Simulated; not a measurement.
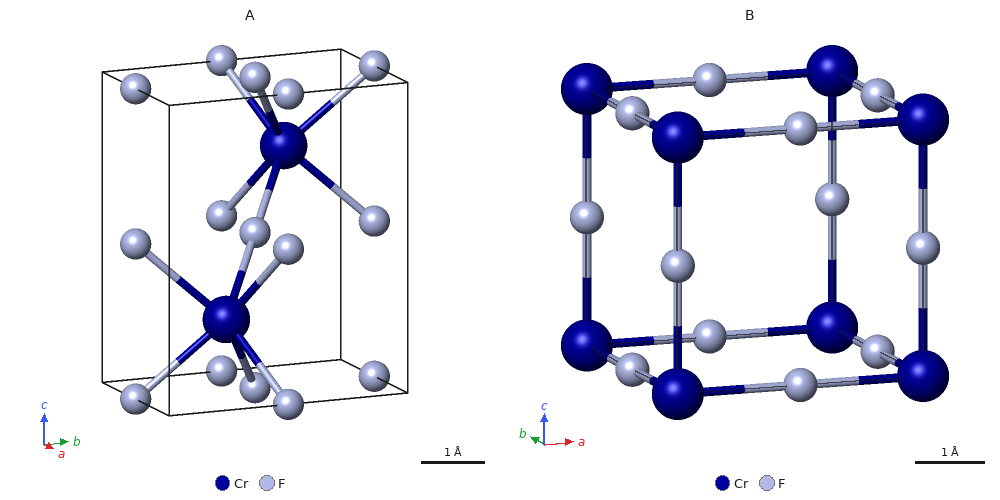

Two structures of CrF3, each relaxed to rest (conventional cells in solid outline, small ones repeated, not to one scale). Method: DFT PBE, scalar-relativistic, plane waves, PAW, with collinear spins.

**What are A and B?**

A: 8 atoms a cell on a primitive hexagonal lattice, P6_3/mmc. B: ReO₃ type, Pm-3m.

**Which has the lower energy, and by how much?**

B is lower, by 258 meV/atom at this level of theory (energies at zero smearing). Volumes: A 14.5, B 14.2 Å³/atom.

One or both may be structure types tried for this composition rather than known phases.

Time and hardware: of two timed runs behind this (PBE cell relaxation), the shorter needed 44 s of wall time and the longer 2.4 min, on one thread of Arm Neoverse V1. Shared hosts; development build.
